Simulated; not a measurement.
System: LaMnO3, space group Pm-3m, 5 atoms in the cell.

```cif
data_structure
_symmetry_space_group_name_H-M 'Pm-3m'
_symmetry_Int_Tables_number 221
_cell_length_a 3.9786
_cell_length_b 3.9786
_cell_length_c 3.9786
_cell_angle_alpha 90.000
_cell_angle_beta 90.000
_cell_angle_gamma 90.000
_cell_volume 62.98
loop_
_atom_site_label
_atom_site_type_symbol
_atom_site_symmetry_multiplicity
_atom_site_Wyckoff_symbol
_atom_site_fract_x
_atom_site_fract_y
_atom_site_fract_z
_atom_site_occupancy
Mn1 Mn 1 a 0.00000 0.00000 0.00000 1
O1 O 3 d 0.50000 0.00000 0.00000 1
La1 La 1 b 0.50000 0.50000 0.50000 1
```

DFT with LDA, PAW plane waves, Ueff = 4.19 eV on Mn d, spin-polarised, 6×6×6 k mesh, 420 eV cutoff, Fermi-Dirac smearing of 0.1 eV.

What Bader charges does it give?

The Bader charges are La +2.08 e, Mn +1.69 e and O −1.26 e. Summed over the cell, La gives up most (2.1 e) and O takes most (3.8 e). The largest moments sit on Mn, up to 3.9 μB; the cell's net moment is 4.0 μB.

The structure was built from a prototype or by substitution, so it need not be a known phase. The cell is at −16 GPa in this functional.

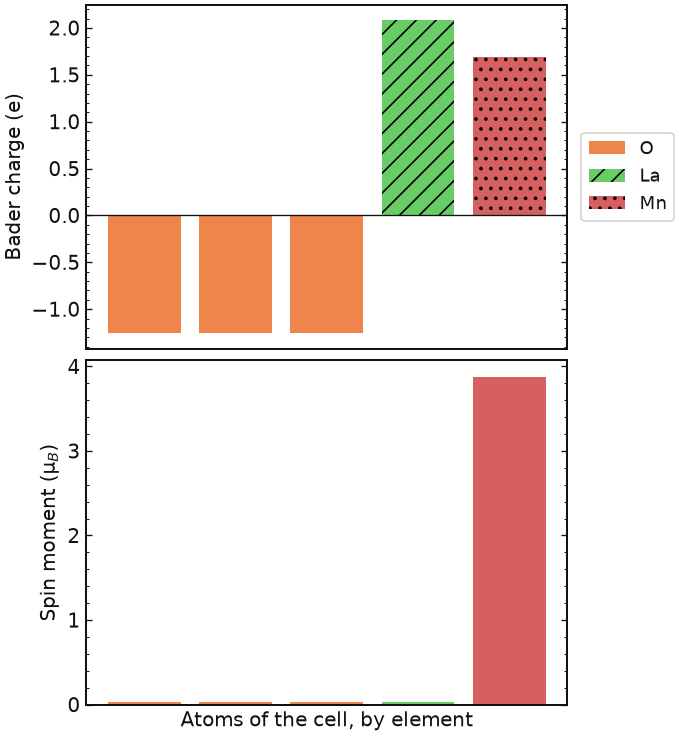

Bader charges of the atoms (positive: electrons lost), with their spin moments below.

Cost: the run behind this (5 atoms in its input) took 41 s on one thread (processor not recorded). The program was a development build.
